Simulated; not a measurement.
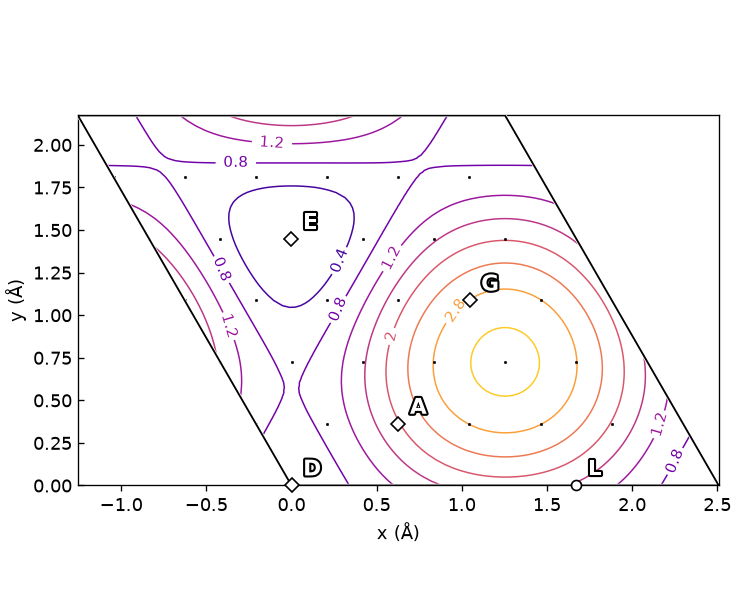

A bilayer of two BN sheets of the honeycomb type, the upper one turned by 180 degrees about the normal (4 atoms in the cell). The upper layer of a bilayer is slid over the lower one; relaxed at each slide: the heights of all atoms; the origin of the map has B3 above B1. Places are given modulo a cell vector. The map is drawn in real space over the plane of the slide. The grid has 6 × 6 points; 10 points were computed and 26 follow by symmetry. Energies: meV/Å², counted from the lowest grid point. Theory: DFT PBE+D3(BJ), scalar-relativistic, plane waves, PAW. Settings: cutoff 420 eV, k-mesh 12×12×1, gaussian smearing 0.05 eV, no spin polarisation.

The picture shows contour lines labelled in meV/Å², dots at the grid points, the outline of one cell of the plane, lettered points. Between grid points the surface is interpolated.

Q: Is D the lowest point of the computed grid?

A: No. D lies 0.55 meV/Å² above the lowest grid point, which is at (2/6, 4/6) of the cell vectors. It is a local minimum.

Q: What kind of point is each of A, D, E, L: minimum, saddle, maximum or slope?

A: A: on a slope; D: minimum; E: minimum; L: on a slope. (In these two coordinates alone; a stationary point may lie a little off the grid point.)

PAW datasets: the set soft_1.

Cost: a run of the calculation behind this (4 atoms in its input) took 5.1 min (wall time) on one thread of Arm Neoverse V1. Command: `dft run input.yaml --threads 1 --pin off --max-ram 3072MiB --backend cpu --events-out ev --progress --plain --runs-dir out`. The host was shared, and the program was a development build.
